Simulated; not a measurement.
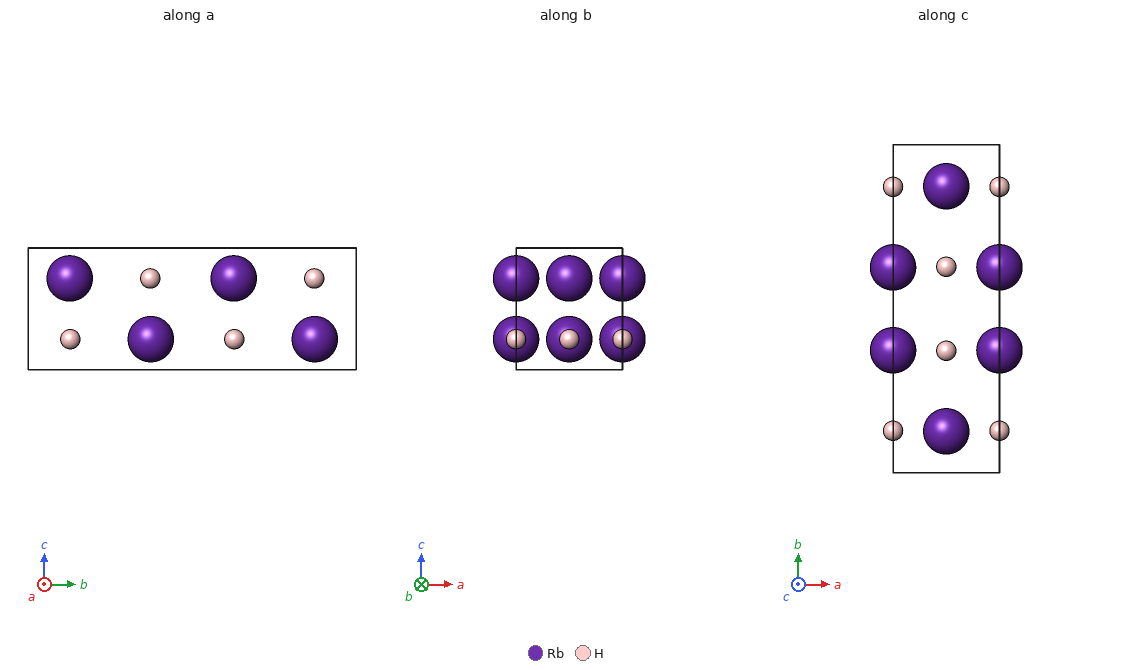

The image is a spheres-only drawing of a crystal, viewed along the a axis, along the b axis and along the c axis. The lines enclose the conventional unit cell; boundary atoms appear with their images.

Lattice parameters: a = 3.9311 Å, b = 12.1167 Å, c = 4.4905 Å, α = 90.000°, β = 90.000°, γ = 90.000°.

Question: Set out the cell and atoms as a CIF in P1 with every atom of the cell, with free fractional coordinates to two decimals.

Answer:
```cif
data_structure
_symmetry_space_group_name_H-M 'P 1'
_symmetry_Int_Tables_number 1
_cell_length_a 3.9311
_cell_length_b 12.1167
_cell_length_c 4.4905
_cell_angle_alpha 90.000
_cell_angle_beta 90.000
_cell_angle_gamma 90.000
_cell_volume 213.89
loop_
_atom_site_label
_atom_site_type_symbol
_atom_site_fract_x
_atom_site_fract_y
_atom_site_fract_z
_atom_site_occupancy
Rb1 Rb 0.00 0.63 0.75 1
Rb2 Rb 0.50 0.87 0.25 1
H1 H 0.00 0.87 0.75 1
H2 H 0.50 0.63 0.25 1
Rb3 Rb 0.50 0.13 0.75 1
Rb4 Rb 0.00 0.37 0.25 1
H3 H 0.50 0.37 0.75 1
H4 H 0.00 0.13 0.25 1
```

Origin of the cell: a structure type filled with these elements by a generator (whether the compound takes this form wasn't checked). The geometry was optimised with the program, DFT PBE, scalar-relativistic, plane waves, PAW.

Timing: the PBE cell relaxation behind this (4 atoms in its input) took 37 s on one thread of Arm Neoverse V2, with a peak memory of 0.39 GiB. The command was `dft run input.yaml --threads 1 --pin off --max-ram 2560MiB --backend cpu --events-out ev --progress --plain --runs-dir out`. The host was shared, and the program was a development build.
